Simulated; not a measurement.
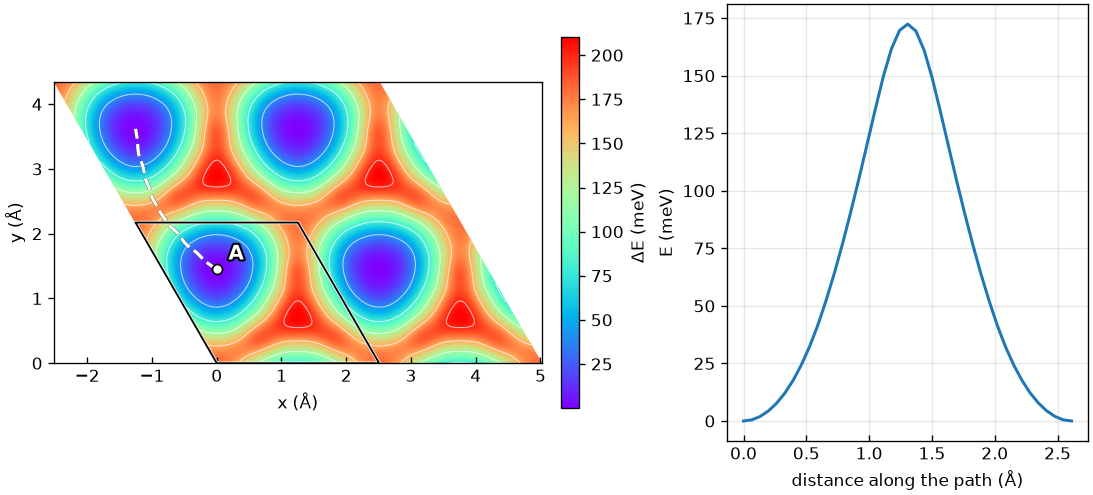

Cl on a two-dimensional sheet of BN of the honeycomb type (8 atoms of substrate and one adsorbate in a 2 × 2 cell). Cl is moved over the surface cell; relaxed at each place: the height of the adsorbate's atoms; substrate rigid; the origin of the map has the adsorbate above B1. Places are given modulo a cell vector. The map is drawn in real space over the plane of the surface. The grid has 6 × 6 points; 10 points were computed and 26 follow by symmetry. Places are given in fractions of the 1 × 1 surface cell. All energies are given in meV relative to the lowest grid point. All numbers below come from DFT PBE+D3(BJ), scalar-relativistic, plane waves, PAW. Settings: cutoff 420 eV, k-mesh 6×6×1, gaussian smearing 0.05 eV, spin-polarised.

The picture shows a smooth colour map with a few white contour lines, a line along the lowest path, the outline of one cell of the 2 × 2 shown, the energy along the path at the right, the start A. Between grid points the surface is interpolated.

### Describe the path and its barrier.

The easiest path leads from the well at the top site over a surface N atom, (2/6, 4/6) of the cell vectors to its copy one period on. Its highest point lies about 172 meV above the bottom of the first well on the interpolated surface, at about (0.19, 0.09) of the cell vectors. This is the barrier on the constrained surface; relaxing the other coordinates would change it.

PAW datasets: the set soft_1.

The run behind this (9 atoms in its input) needed 26 min of wall time on one thread of Arm Neoverse V1. Command: `dft run input.yaml --threads 1 --pin off --max-ram 3072MiB --backend cpu --events-out ev --progress --plain --runs-dir out`. The host was shared, and the program was a development build.
